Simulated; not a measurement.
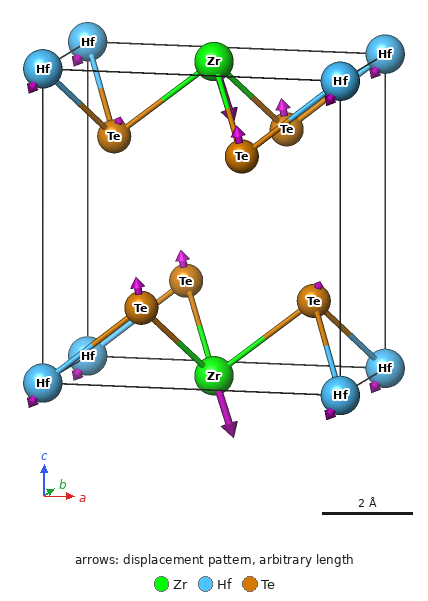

One vibrational mode of solid HfZrTe₄ (a generated structure) at the zone centre. The purple arrows give the relative displacements of the atoms. The picture is a ball-and-stick view of the cell of the calculation, seen slightly off an axis.

The calculation used DFT PBE, scalar-relativistic, plane waves, PAW.

Input
```yaml
crystal:
  lattice:
    - [6.874170052, 0.0, -0.0012755741]
    - [0.0, 3.9639507006, 0.0]
    - [-0.001452277, 0.0, 7.1132129302]
  atoms:
    - { symbol: Zr, position: [0.5, 0.5, 0.0] }
    - { symbol: Hf, position: [0.0, 0.0, 0.0] }
    - { symbol: Te, position: [0.16465983, 0.5, 0.7486146099] }
    - { symbol: Te, position: [0.668859468, 0.0, 0.7474336201] }
    - { symbol: Te, position: [0.83534017, 0.5, 0.2513853901] }
    - { symbol: Te, position: [0.331140532, 0.0, 0.2525663799] }
basis:
  ecutwfc: 420
kpoints:
  mp_grid: { grid: [6, 10, 6] }
hamiltonian:
  xc: pbe
scf:
  occupations: { method: fermi_dirac, width: 0.15 }
output:
  eigenvalues: true
phonons:
  method: dfpt
  eigenvectors: true
  qmesh: [1, 2, 1]
  temperatures: { t_max: 1000, t_step: 100 }
  qpath:
    path:
      - [0.0, 0.0, 0.0]
      - [0.0, 0.5, 0.0]
      - [0.0, 0.5, 0.5]
      - [0.0, 0.0, 0.5]
      - [0.0, 0.0, 0.0]
      - [-0.5, 0.0, 0.5]
      - [-0.5, 0.5, 0.5]
      - [0.0, 0.5, 0.0]
      - [-0.5, 0.5, 0.0]
      - [-0.5, 0.0, 0.0]
      - [0.0, 0.0, 0.0]
    npoints: 8
```

Command:
```bash
dft run input.yaml --threads 4 --pin off --max-ram 8192MiB --backend cpu --events-out ev --progress --plain --runs-dir out
```

The frequencies depend somewhat on the k-mesh and the smearing.

**Give the symmetry, activity and frequency of this mode.**

This is the B_u mode at 196 cm⁻¹, the highest optical level, infrared-active by symmetry. The kinetic energy is shared as Zr 63 %, Te 28 %, Hf 9 %. In this calculation the crystal has no gap, so free carriers would screen its infrared response.

Limits of the set-up: without a dispersion correction the spacing of layers or molecules that only dispersion holds together is unreliable.

The PBE phonon run behind this took 21 min on 4 threads of Arm Neoverse V2, with a peak memory of 4 GiB. The host was shared, so the time is rough. The program was a development build.
